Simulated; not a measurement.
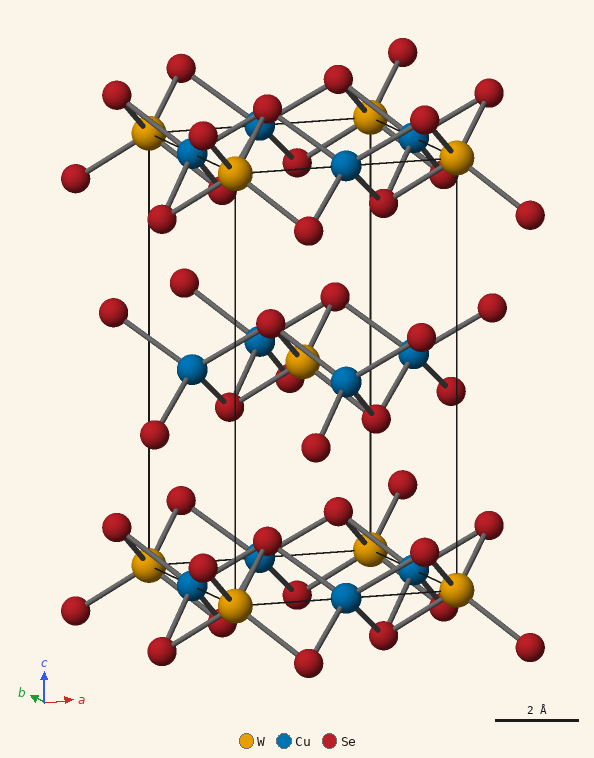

The figure gives a ball-and-stick picture of the atoms, viewed slightly off an axis. The lines enclose the conventional unit cell; boundary atoms appear with their images. Some atoms of the next cells are drawn as well. Cell: a = 5.73 Å, b = 5.73 Å, c = 10.60 Å, α = 90.00°, β = 90.00°, γ = 90.00°.

Where the cell comes from: a generated cell, made by putting these elements into a known structure type (the compound may or may not exist in this form). No relaxation was applied. The program was used for an electronic-structure calculation on it.

Notes on the structure:

Answer. The structure is one of Cu2WSe4. Space group I-42m (No. 121), lattice body-centred tetragonal. One cell contains 4 Cu, 2 W, 8 Se, 14 atoms in all. Each W has four Se in a tetrahedral arrangement at about 2.3 Å. Cu is linked to four Se in a distorted tetrahedral arrangement at about 2.4 Å. Se is coordinated by two Cu and one W in a trigonal pyramidal arrangement (about 2.4 Å to Cu, 2.3 Å to W). Some metal-metal contacts may not be counted. The contacts within bonding distance build Cu2WSe4 layers parallel to (001).

Results below were computed with an electronic-structure code, DFT, PAW plane waves, PBE; the settings were plane-wave cutoff 420 eV, k-points about 0.25 Å⁻¹ apart, cold smearing of 0.14 eV, no spin polarisation.

Metal or not?

Answer. A semiconductor at this level, with a gap of 1.00 eV on the k-mesh.

What charge does Bader's analysis assign to each element?

Answer. Cu +0.37 e; W +1.28 e; Se -0.50 e.

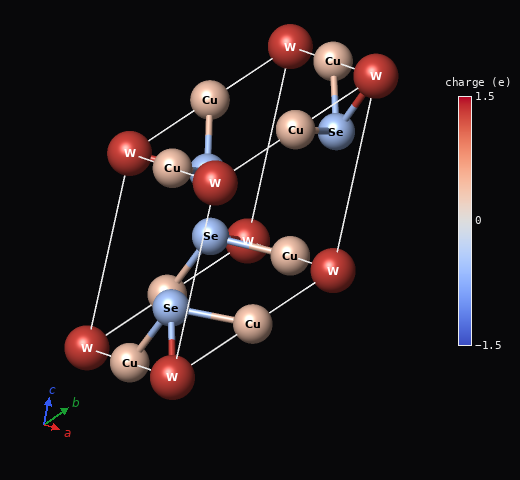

The atoms coloured by those charges. The run's cell of 7 atoms is drawn, so axes and origin can differ from the first picture.

Is the structure relaxed at this level of theory?

Answer. No. The largest force is 2.03 eV/Å, on Se. The pressure is 5.8 GPa, so the cell would expand. The stress isn't hydrostatic: its largest component is 8.5 GPa in size.

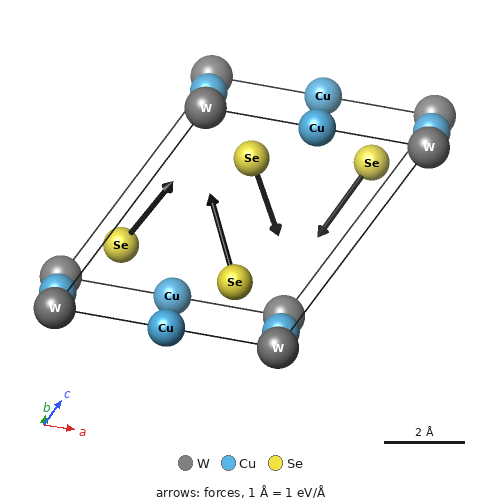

The forces as arrows. The run's cell of 7 atoms is drawn, so axes and origin can differ from the first picture.

Cost: the run behind this (7 atoms in its input) took 2.7 min of wall time on one thread of Arm Neoverse V1. Launch command: `dft run input.yaml --threads 1 --pin off --max-ram 2560MiB --backend cpu --events-out ev --progress --plain --runs-dir out`. The host was shared, and the program was a development build.
